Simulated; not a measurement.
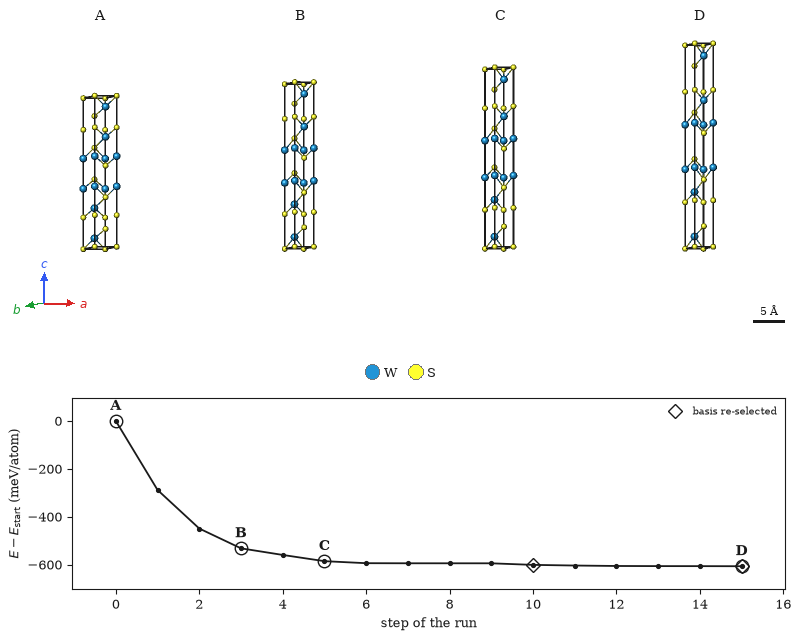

Frames of a relaxation of a crystal of W2S3 (built on the tetradymite_166 type) (coarse preliminary run), marked on the history of the run. Style: ball-and-stick. Shown: the conventional cell (3 times the calculation's cell), from a free direction. Lengths and directions refer to the drawn axes.

Case: tetradymite type (R-3m, No. 166).

Method: DFT PBE, scalar-relativistic, plane waves, PAW. (plane-wave cutoff 420 eV; k-point mesh 6 × 6 × 6; occupations gaussian; smearing width 0.1 eV; no spin polarisation; cell and atoms relaxed; force threshold 0.04 eV/Å; at most 70 steps)

### What happens along the run?

The largest moves relative to the cell, 0.65 Å, are those of S atoms. Largest moves by element: S 0.65 Å, W 0.32 Å. The volume changes by −5.0 %, with a = b 3.636 → 3.053 Å (−16.0 %), c 25.284 → 34.054 Å (+34.7 %). Near-neighbour distances that change, for instance: W–W 3.636 → 3.053 Å, S–W 2.549 → 2.391 Å, S–W 2.692 → 2.628 Å. Among the angles between lasting bonds that change: S–W–S 85.0° → 71.0°, W–S–W 95.0° → 109.0°, W–S–W 85.0° → 71.0°. The space group stays R-3m (No. 166). The energy falls by 606 meV per atom in 13 accepted moves (15 points after the start). The largest force component goes from 2.5 to 0.0091 eV/Å. The pressure goes from −19.85 to 0.12 GPa. The SCF was repeated twice at an unchanged geometry on a basis and grid sized afresh for the cell, which shifted the energy by 6.5 meV per atom at most. Energy changes below include the shifts from bases selected anew. From step 0 to 3: S atoms move most (0.03 Å), volume −17.2 %, energy −532 meV per atom. From step 3 to 5: S atoms move most (0.18 Å), volume +4.1 %, energy −53.6 meV per atom. From step 5 to 15: S atoms move most (0.41 Å), volume +10.1 %, energy −21.2 meV per atom.

| step | E − E(0), meV/atom | largest force component, eV/Å | pressure, GPa | volume, Å³/atom | note |
| --- | --- | --- | --- | --- | --- |
| 0 | 0.00 | 2.5294 | -19.85 | 19.303 |  |
| 1 | -287.92 | 0.3454 | -5.28 | 17.382 |  |
| 2 | -448.87 | 0.7194 | 1.26 | 16.375 |  |
| 3 | -531.55 | 0.4868 | -0.40 | 15.989 |  |
| 4 | -559.14 | 0.6492 | 6.17 | 15.779 |  |
| 5 | -585.13 | 0.2503 | -0.75 | 16.643 |  |
| 6 | -593.59 | 0.1152 | -0.17 | 16.923 |  |
| 7 | -593.98 | 0.0500 | 0.39 | 16.983 |  |
| 8 | -594.04 | 0.0587 | -0.12 | 17.073 |  |
| 9 | -594.08 | 0.0030 | -0.02 | 17.051 |  |
| 10 | -600.63 | 0.0072 | 0.52 | 17.051 | same geometry, new basis |
| 11 | -603.35 | 0.0069 | 0.35 | 17.334 |  |
| 12 | -605.24 | 0.0035 | 0.27 | 17.760 |  |
| 13 | -605.77 | 0.0074 | 0.18 | 18.084 |  |
| 14 | -605.90 | 0.0098 | 0.11 | 18.330 |  |
| 15 | -606.28 | 0.0091 | 0.12 | 18.330 | same geometry, new basis |

The PBE cell relaxation behind this (5 atoms in its input) took 2.6 min of wall time on one thread of Arm Neoverse N1, with a peak memory of 0.39 GiB. Launch command: `dft run input.yaml --threads 1 --pin off --max-ram 2560MiB --backend cpu --events-out ev --progress --plain --runs-dir out`. The host was shared, so the time is rough. The program was a development build.
